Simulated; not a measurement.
System: YbGe2Pd2.

```yaml
crystal:
  lattice:
    - [4.24160, 0.00000, 0.00000]
    - [0.00000, 4.24160, 0.00000]
    - [0.00000, 0.00000, 10.20240]
  atoms:
    - { symbol: Yb, position: [0.00000, 0.00000, 0.00000] }
    - { symbol: Yb, position: [0.50000, 0.50000, 0.50000] }
    - { symbol: Pd, position: [0.00000, 0.50000, 0.25000] }
    - { symbol: Pd, position: [0.50000, 0.00000, 0.75000] }
    - { symbol: Pd, position: [0.50000, 0.00000, 0.25000] }
    - { symbol: Pd, position: [0.00000, 0.50000, 0.75000] }
    - { symbol: Ge, position: [0.00000, 0.00000, 0.38016] }
    - { symbol: Ge, position: [0.50000, 0.50000, 0.88016] }
    - { symbol: Ge, position: [0.00000, 0.00000, 0.61984] }
    - { symbol: Ge, position: [0.50000, 0.50000, 0.11984] }
```

Space group I4/mmm; started from the ThCr2Si2 prototype; computed pressure about 3 GPa in this cell; computed without spin polarisation; no Hubbard U on the f states and no spin–orbit coupling.

Theory: DFT PBE, scalar-relativistic, plane waves, PAW.

### What will maps of the valence pseudo-density and electron localisation function show?

Ge–Ge (2.45 Å): ρ at the midpoint is about 0.46 e/Å³; the ELF peaks at about 0.60 between the atoms.
Ge–Pd (2.50 Å): the density is about 0.44 e/Å³ at the midpoint; the ELF is about 0.30 at the midpoint (no shared electron pair shows on this line).
Yb–Pd (3.32 Å): ρ at the midpoint is about 0.12 e/Å³; the ELF is about 0.15 at the midpoint (no shared electron pair shows on this line).

### Does the calculation make it a metal, or give it a gap?

It has no gap at the Fermi level in this calculation.

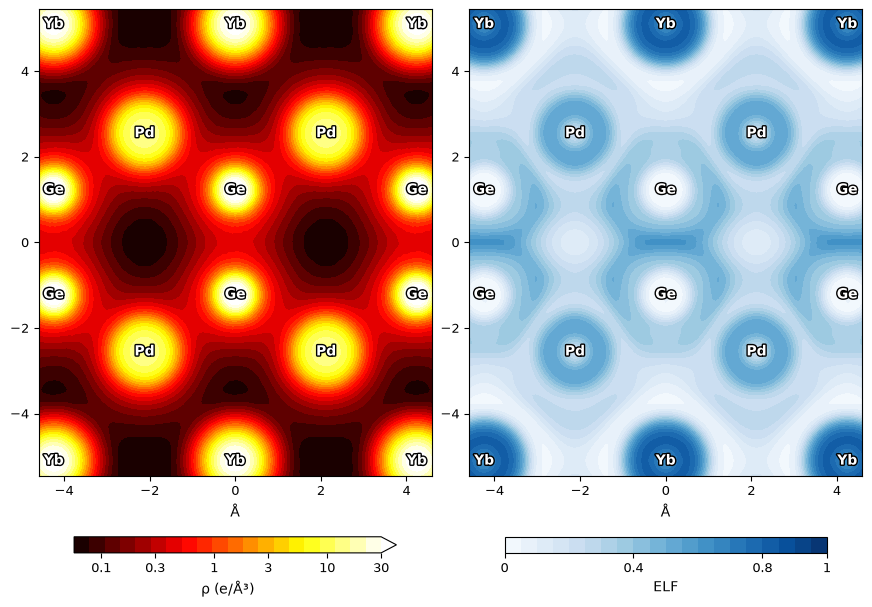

Computed valence pseudo-density and electron localisation function on the (100) plane of the conventional cell, in this order. 

Core electrons are frozen (PAW), and the valence fields are smoothed inside the atomic spheres.

Cost: the PBE single point behind this (5 atoms in its input) took 12 s of wall time on 8 threads of Arm Neoverse V2, with a peak memory of 1.1 GiB. Launch command: `dft run input.yaml --threads 8 --pin off --max-ram 15360MiB --backend cpu --events-out ev --progress --plain --runs-dir out`. The host was shared, so the time is rough. The program was a development build.
